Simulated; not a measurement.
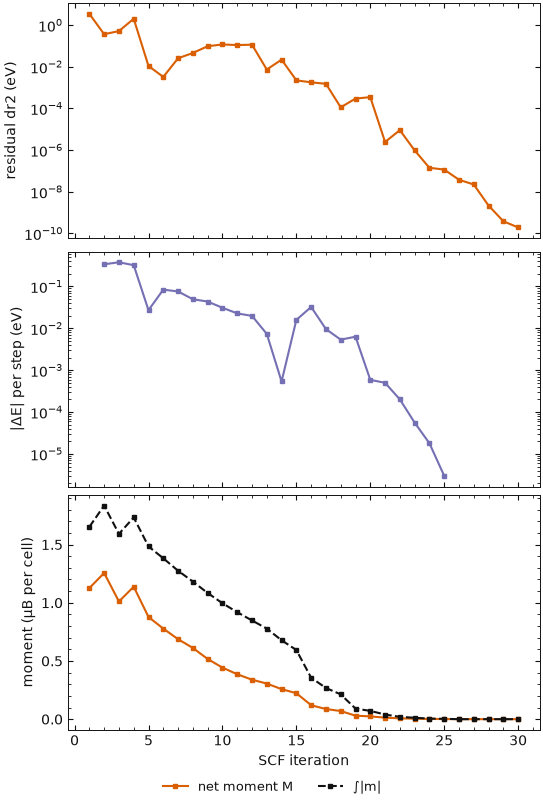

The plot shows the SCF iterations of a calculation: density residual dr2, step-to-step change of the Harris–Foulkes energy, magnetic moments. Energy differences below 3 × 10⁻⁶ eV aren't drawn. dr2 is the charge part; the magnetisation has a residual of its own.

System: CoSi (F-43m, 2 atoms in the cell).
Method: DFT r2SCAN, scalar-relativistic, plane waves, PAW; cutoff 500 eV, 14×14×14 k-mesh, Gaussian smearing of 0.1 eV, collinear spins.

### Was self-consistency reached?

It converged, after 30 iterations. The residual falls unevenly and jumps up by a factor of two or more 6 times on the way down. The program keeps the magnetisation out of the quasi-Newton mixer until iteration 12 and then restarts the mixer with it. From the first spectrum the program read the system as a metal and chose the Kerker preconditioner. The program put off closing at iteration 26, as the moment had not settled.

### What is the residual at the start and at the end?

It starts near 3 and ends near 2 × 10⁻¹⁰ eV.

### What happens to the magnetisation?

The net moment goes from 1.1 to 0.0 μB per cell. ∫|m| ends at 0.0 μB, so the magnetism dies out.

The r2SCAN single point behind this (2 atoms in its input) needed 74 s of wall time on one thread of Intel Xeon Platinum 8259CL (Skylake/Cascade Lake), with a peak memory of 0.57 GiB. Launch command: `dft run input.yaml --threads 1 --pin off --max-ram 2560MiB --backend cpu --events-out ev --progress --plain --runs-dir out`. The host was shared, and the program was a development build.
